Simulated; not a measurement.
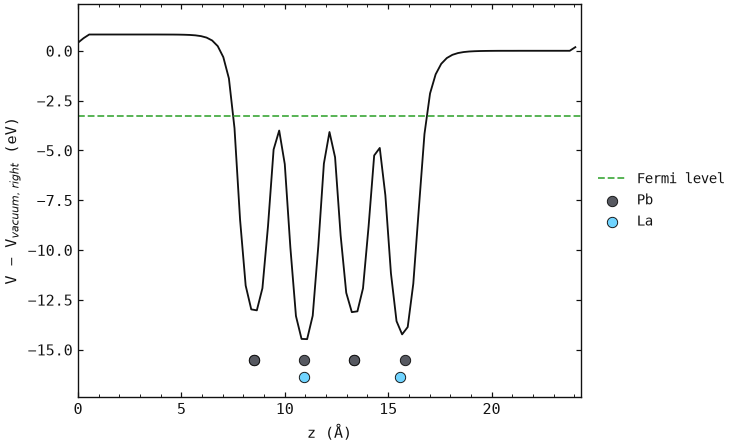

Plane-averaged electrostatic potential energy of an electron across the slab; circles at the bottom mark the heights of the atoms (positions after relaxation). System: a (100) slab cut from LaPb$_{3}$ (Pm-3m), ended by LaPb above and Pb below, 8 atoms in the cell. Method: DFT PBEsol, scalar-relativistic, plane waves, PAW, no spin polarisation, 6×6×1 k mesh, 420 eV cutoff, Gaussian smearing of 0.1 eV.

The work function is 3.27 eV at the right face and 4.09 eV at the left. The vacuum level is 0.82 eV higher at the left than at the right, so the slab carries a dipole along its normal; the ramp in the vacuum, at or near the edge of the plot, is the dipole correction that keeps each side flat. Atoms held fixed in the relaxation can make the faces differ, or add to their difference. The outermost atoms are 7.3 Å apart, which leaves 17.0 Å of vacuum in a cell 24.3 Å high.

Spin-orbit coupling is left out, which matters for Pb.

The PBEsol relaxation behind this (8 atoms in its input) took 46 s (wall time) on 4 threads of Arm Neoverse V1, with a peak memory of 1.3 GiB. The host was shared with other jobs. The program was a development build.
